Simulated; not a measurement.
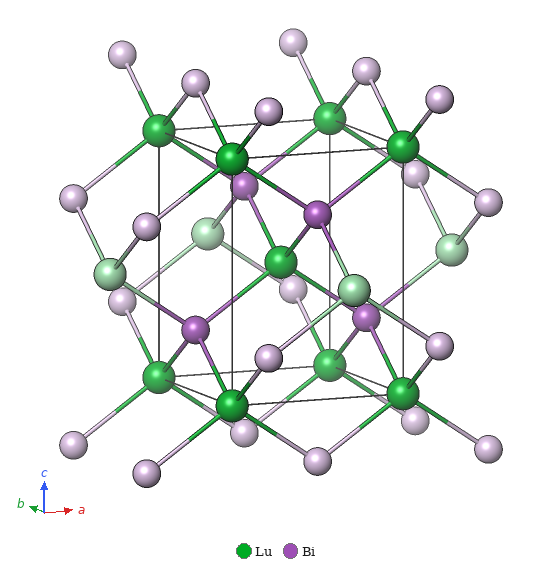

Ball-and-stick representation of a periodic structure, projected slightly off an axis. The edges of the conventional unit cell are marked. The first bonded neighbours in the surrounding cells are also shown, in fainter colours.

LuBi, space group I-4m2 (No. 119), a = 5.145 Å, b = 5.145 Å, c = 6.925 Å, α = 90.00°, β = 90.00°, γ = 90.00°. The model was built from a structure type filled with these elements by a generator (whether the compound takes this form wasn't checked). The cell was then strained or its atoms displaced on purpose. It went into a calculation with the program.

This one geometry was computed with an electronic-structure code (DFT, plane waves, PAW) at three levels of theory: HSE06, r2SCAN and PBE. It was relaxed with r2SCAN and then strained.

> How does the band gap change with the level of theory?

PBE: a gap of 1.37 eV, indirect; r2SCAN: a gap of 1.78 eV, direct; HSE06: a gap of 2.03 eV, indirect.

> Collect the results in a table.

| level | cutoff (eV) | k-mesh of the run's cell | gap (eV) | pressure (GPa) |
| --- | --- | --- | --- | --- |
| HSE06 | 420 | 4×4×4 | 2.03 | -2.7 |
| r2SCAN | 500 | 6×6×6 | 1.78 | -3.2 |
| PBE | 420 | 6×6×6 | 1.37 | -2.2 |

Gaps are taken on the k-mesh or band path of each run.

Wall times with 2 atoms in the input: PBE single point, 5.7 s; r2SCAN single point, 11 s; HSE06 single point, 1.7 min. They ran on 4 threads (processor not recorded). Launch command: `dft run input.yaml --threads 4 --pin off --max-ram 3686MiB --backend cpu --events-out ev --progress --plain --runs-dir out`. The times give a sense of scale, and aren't a controlled comparison. The program was a development build.
